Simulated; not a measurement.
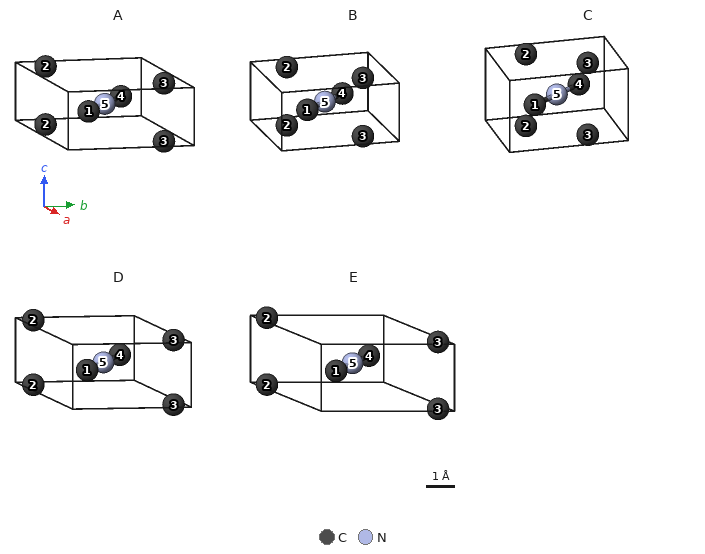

5 geometries from one relaxation of a crystal of C4N (a generated structure, set up in Cmmm) (coarse preliminary run), in shuffled order. The picture is a ball-and-stick view of the cell of the calculation, seen slightly off an axis.

The calculation used an electronic-structure code, DFT PBE, scalar-relativistic, plane waves, PAW. Settings: plane-wave cutoff 420 eV; k-point mesh 4 × 4 × 6; occupations gaussian; smearing width 0.1 eV; no spin polarisation; cell and atoms relaxed; force threshold 0.04 eV/Å; at most 70 steps.

> Put them in the order of the run, from the start to the converged end.

C, B, A, D, E. They are steps 0, 5, 10, 15, 36, at +10.753 eV per cell of the calculation, +8.603 eV per cell of the calculation, +6.219 eV per cell of the calculation, +0.319 eV per cell of the calculation relative to the last. After 29 accepted moves (36 points after the start) the energy has fallen by 10.753 eV per cell of the calculation. Largest force component: 2.3 eV/Å at the start, 0.0061 eV/Å at the end. The pressure goes from −20.27 to 0.04 GPa. The line search rejected the trial steps at points 14, 28 of the run, counted from 0. The SCF was repeated 5 times at an unchanged geometry on a basis and grid sized afresh for the cell, which shifted the energy by 77.6 meV per cell of the calculation at most. The largest moves relative to the cell, 1.75 Å, are those of C2 and C3. C2 goes along [−1 −1 0]. N stays in place. The volume changes by −12.4 %, with a = b 4.715 → 4.930 Å (+4.5 %), c 2.752 → 2.562 Å (−6.9 %), γ 100.4° → 57.8°. Near-neighbour distances that change, for instance: C2–C3 3.425 → 1.395 Å, C2–N5 1.898 → 3.837 Å, C1–C2 2.928 → 1.846 Å, C1–N5 1.686 → 1.252 Å. New near contacts form: C1–C2 (2.93 → 1.85 Å), C1–C3 (2.93 → 1.85 Å), C2–C3 (3.43 → 1.40 Å), C2–C4 (2.93 → 1.85 Å). The space group stays Cmmm (No. 65). The run took 45 s on 1 thread of Intel(R) Xeon(R) Platinum 8488C (Sapphire Rapids), with other jobs on the host, peak memory 0.39 GiB.

Limits of the set-up: the k-point mesh may be coarse for a cell with partly filled bands.
